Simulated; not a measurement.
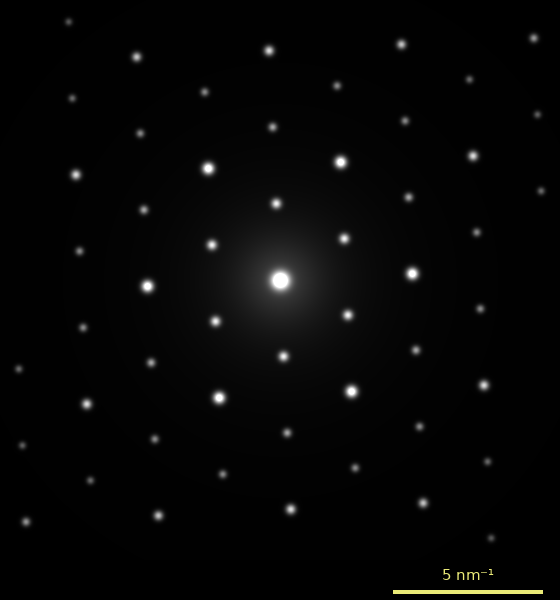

Simulated selected-area electron diffraction pattern (120 kV, kinematic approximation, thin crystal, B = 0.5 Å² for all atoms).

What net do the spots form, and what spacings does it show?

The spots form a hexagonal net with both shortest vectors at d = 3.87 Å, 60.0° apart.

What is the point symmetry of the pattern, intensities included?

6mm. A zero-layer kinematic pattern is always centrosymmetric (Friedel's law). Such a pattern arises along the three- or sixfold axis of a trigonal, hexagonal or cubic crystal.

Which crystal and zone produced it?

This cannot be fixed from one zone alone; the pattern is [001] of Ba, space group P-3m1 (No. 164), a = 4.47 Å, c = 40.40 Å (hexagonal axes). The net vectors are 1 -1 0 and 1 0 0. Structure: the end point of a relaxation with DFT PBE, scalar-relativistic, plane waves, PAW; the starting structure was generated, so it need not be a known form of this composition.

Timing: the PBE cell relaxation behind this (11 atoms in its input) took 3.7 min on one thread of Intel Xeon Platinum 8488C (Sapphire Rapids), with a peak memory of 1.6 GiB. The host was shared, so the time is rough. The program was a development build.
